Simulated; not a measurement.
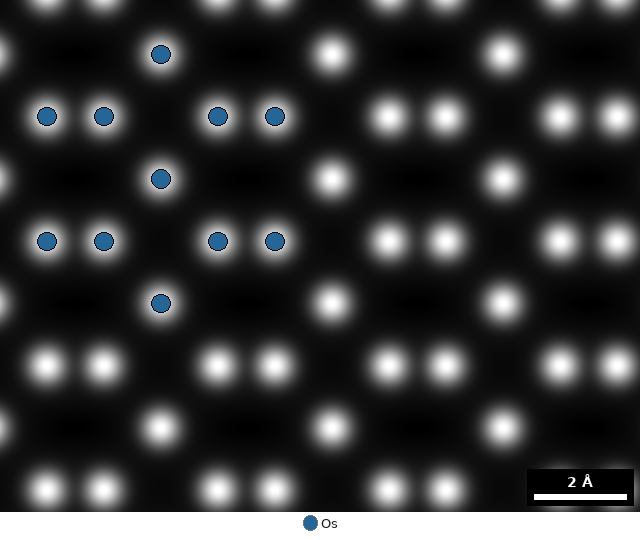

Z-contrast image of Os (P6/mmm, No. 191) along [100]. The image is simulated as a sum over atoms of Z^1.6, blurred by a 0.56 Å probe (no channelling). The probe carries 15 % of its weight in a tail 2.5 times as wide. The display is stretched by a gamma of 0.65; percentages refer to the linear signal. Atomic positions: coordinates from a relaxation with the program, DFT, PBE, plane waves (420 eV) with PAW, scalar-relativistic; the starting structure was generated, so it need not be a known form of this composition.

Coloured dots in one corner mark the columns of the model.

> Describe what the image shows.

The columns repeat on a rectangular net of 2.72 × 3.74 Å (plane group p2mm). All columns are alike (Os). The shortest distance between visible columns is 1.25 Å in projection. Along the beam the structure repeats every 4.32 Å (by the cell; the image doesn't show it).

Timing: the PBE relaxation behind this (3 atoms in its input) needed 48 s on one thread of Intel Xeon Platinum 8259CL (Skylake/Cascade Lake). The host was shared, so the time is rough. The program was a development build.
